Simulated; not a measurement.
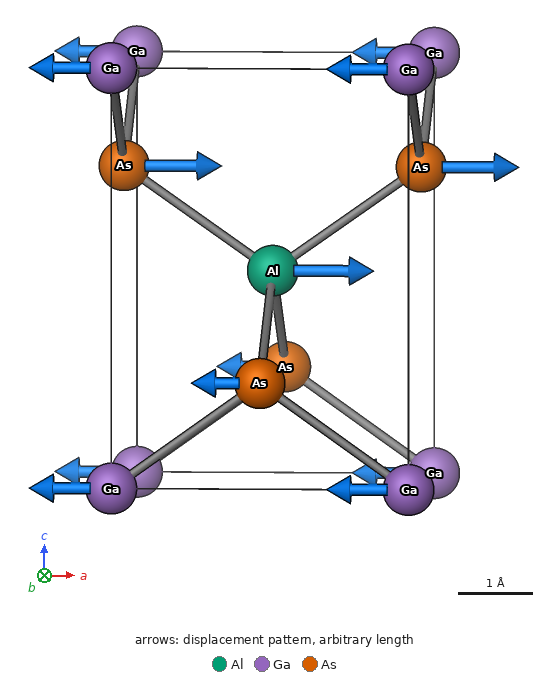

One vibrational mode of solid AlGaAs$_{2}$ (a generated structure) at the zone centre. Displacements are drawn as blue arrows; their common scale and sign are arbitrary. A ball-and-stick model of the cell of the calculation, seen from a free direction.

Level of theory: DFT PBE, scalar-relativistic, plane waves, PAW. Settings: plane-wave cutoff 420 eV; k-point mesh 8 × 8 × 6; occupations fixed; no spin polarisation.

Frequencies are those without the non-analytic (LO–TO) term.

What mode is this, and where does it lie in the spectrum?

Answer. This is the E mode (doubly degenerate; one member of the set is drawn) at 86 cm⁻¹, the lowest optical level, infrared- and Raman-active by symmetry. All motion is along a; it mainly bends the Al–As, As–Ga bonds; the kinetic energy is shared as As 59 %, Ga 25 %, Al 16 %. Its infrared intensity is 0.061 (D/Å)²/amu for the set.

Timing: the PBE phonon run behind this needed 18 min (wall time) on one thread of Intel Xeon Platinum 8259CL (Skylake/Cascade Lake), with a peak memory of 2.2 GiB. The host was shared, so the time is rough. The program was a development build.
